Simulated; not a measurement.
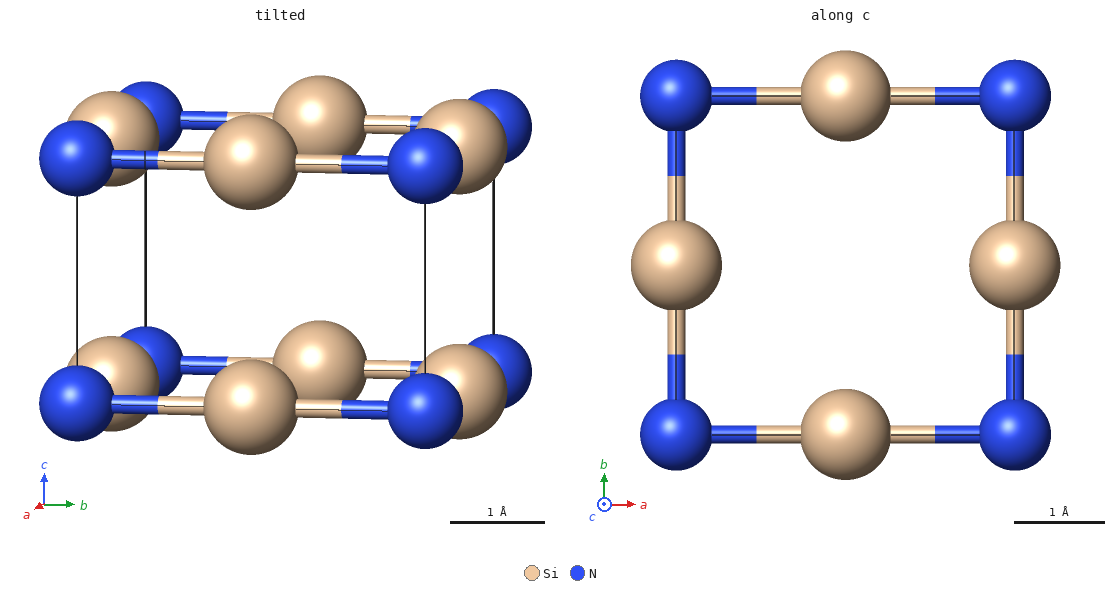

Structure drawing (ball-and-stick), viewed slightly off an axis and along the c axis. One conventional unit cell is framed, with atoms on its boundary repeated. Cell: a = 3.77 Å, b = 3.77 Å, c = 2.62 Å, α = 90.00°, β = 90.00°, γ = 90.00°.

The cell started as a random cell made by a generator, so it need not be a real form of the compound. Earlier steps of the study may have refined or changed the cell and positions. It went into a calculation with the program.

### Describe the crystal.

The structure is one of Si$_{2}$N. It belongs to space group P4/mmm (No. 123) and has a primitive tetragonal lattice. One cell contains 2 Si, 1 N, 3 atoms in all. Each Si has two N in a linear arrangement at about 1.9 Å. Each N atom is coordinated by four Si in a square planar arrangement at about 1.9 Å. The contacts within bonding distance build Si2N layers parallel to (001).

Method used: unnamed code, DFT PBE, scalar-relativistic, plane waves, PAW. It ran with plane-wave cutoff 420 eV, the zone sampled with 12×12×18 points, Gaussian smearing of 0.1 eV, no spin polarisation.

### Metal or not?

No gap: in this calculation bands cross the Fermi level.

### How are the electrons shared out in a Bader analysis?

Si +1.14 e; N -2.28 e.

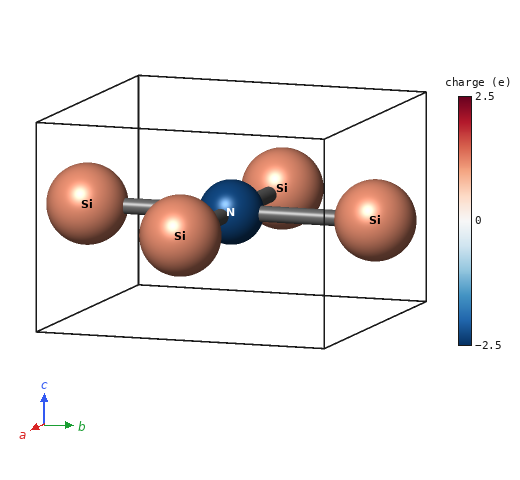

The atoms coloured by those charges. The run's cell of 3 atoms is drawn, so axes and origin can differ from the first picture.

### Does this geometry sit at a stationary point of the energy?

Yes. All forces vanish to within 0.01 eV/Å. The pressure is 0.0 GPa, close to zero.

Time and hardware: the PBE single point behind this (3 atoms in its input) took 51 s (wall time) on one thread of Intel Xeon Platinum 8488C (Sapphire Rapids), with a peak memory of 0.46 GiB. Command: `dft run input.yaml --threads 1 --pin off --max-ram 2048MiB --backend cpu --events-out ev --progress --plain --runs-dir out`. The host was shared, so the time is rough. The program was a development build.
